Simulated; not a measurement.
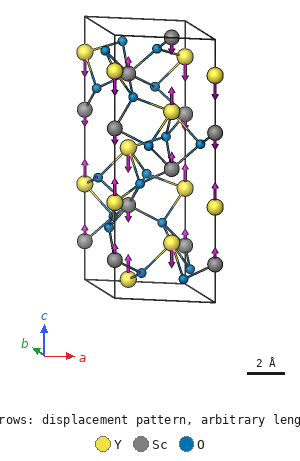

The lowest optical mode of solid YScO₃ (a generated structure), space group R3c (No. 161), at the zone centre. The purple arrows are the displacements of the atoms (eigenvector over the root of the mass), of arbitrary overall length and sign. A ball-and-stick model of the conventional cell (3 times the calculation's cell), seen slightly off an axis. Lengths and directions refer to the drawn axes.

Theory: DFT PBE, scalar-relativistic, plane waves, PAW.

Input file:
```yaml
crystal:
  lattice:
    - [2.7930259118, 1.612554262, 4.841787838]
    - [-2.7930259118, 1.612554262, 4.841787838]
    - [0.0, -3.2251085241, 4.841787838]
  atoms:
    - { symbol: "Y", position: [0.1364976322, 0.1364976322, 0.1364976322] }
    - { symbol: "Y", position: [0.6364976322, 0.6364976322, 0.6364976322] }
    - { symbol: Sc, position: [0.354698776, 0.354698776, 0.354698776] }
    - { symbol: Sc, position: [0.854698776, 0.854698776, 0.854698776] }
    - { symbol: O, position: [0.9771646308, 0.5639807062, 0.2176582549] }
    - { symbol: O, position: [0.7176582549, 0.0639807062, 0.4771646308] }
    - { symbol: O, position: [0.4771646308, 0.7176582549, 0.0639807062] }
    - { symbol: O, position: [0.5639807062, 0.2176582549, 0.9771646308] }
    - { symbol: O, position: [0.2176582549, 0.9771646308, 0.5639807062] }
    - { symbol: O, position: [0.0639807062, 0.4771646308, 0.7176582549] }
basis:
  ecutwfc: 420
kpoints:
  mp_grid: { grid: [6, 6, 6] }
hamiltonian:
  xc: pbe
scf:
  occupations: { method: fixed }
output:
  eigenvalues: true
phonons:
  method: dfpt
  dielectric: true
  rigid_motions: translations
  eigenvectors: true
```

Run as
```bash
dft run input.yaml --threads 1 --pin off --max-ram 2560MiB --backend cpu --events-out ev --progress --plain --runs-dir out
```

Frequencies are those without the non-analytic (LO–TO) term.

**Is this crystal at a minimum with respect to the drawn distortion?**

Yes: this softest mode has a real frequency, and so have all others here. That speaks for this wave vector alone: the rest of the zone wasn't checked in this run. This is the A₂ mode at 19.7 meV, the lowest optical level, silent by symmetry (neither infrared- nor Raman-active). Atoms of one kind move against one another, with no net shift of any sublattice; the kinetic energy is shared as Y 84 %, Sc 16 %.

Cost: the PBE phonon run behind this took 25 min (wall time) on one thread of AMD EPYC 7R43 (Zen 3), with a peak memory of 1.9 GiB. The host was shared with other jobs. The program was a development build.
